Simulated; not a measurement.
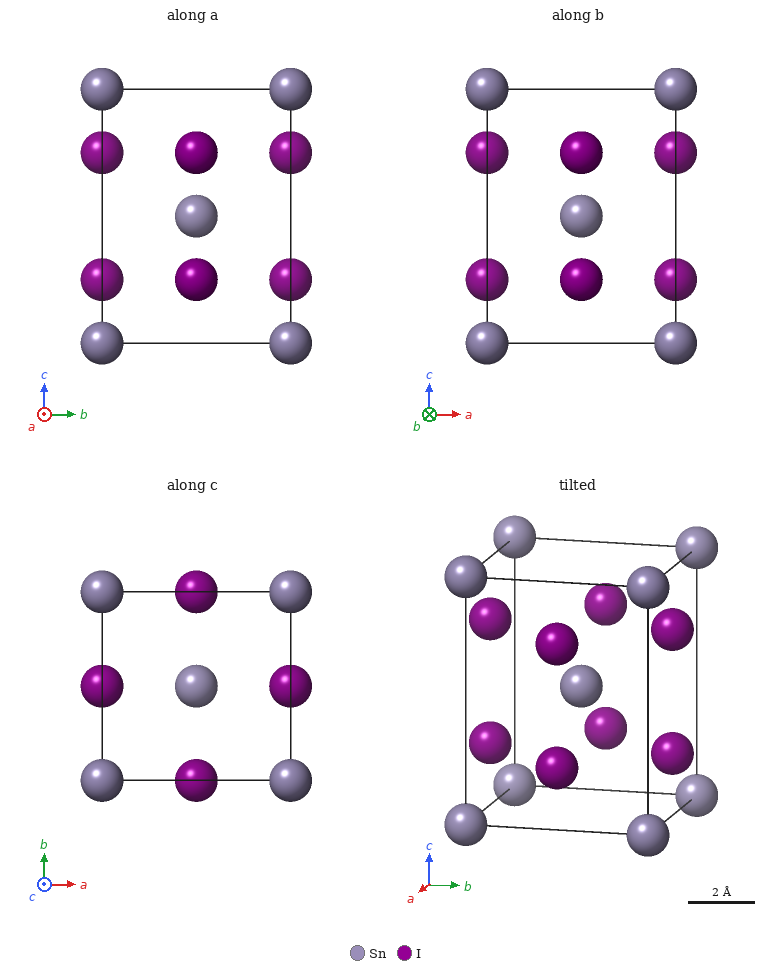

Spheres-only drawing of the structure, looking along the a axis, along the b axis, along the c axis and slightly off an axis. The lines enclose the conventional unit cell; boundary atoms appear with their images.

Lattice parameters: a = 5.744 Å, b = 5.744 Å, c = 7.734 Å, α = 90.00°, β = 90.00°, γ = 90.00°.

### Write down what is shown as a table of Wyckoff sites.

Space group I4/mmm (No. 139).
```json
{"atom": "Sn", "site": "2a", "x": "0.0000", "y": "0.0000", "z": "0.0000"}
{"atom": "I", "site": "4d", "x": "0.5000", "y": "0.0000", "z": "0.7500"}
```

Provenance: a structure type filled with these elements by a generator (whether the compound takes this form wasn't checked). The cell was then strained or its atoms displaced on purpose. A calculation with the program used it as input.

Timing: the HSE06 single point behind this (3 atoms in its input) took 55 s of wall time on 4 threads (processor not recorded). The program was a development build.
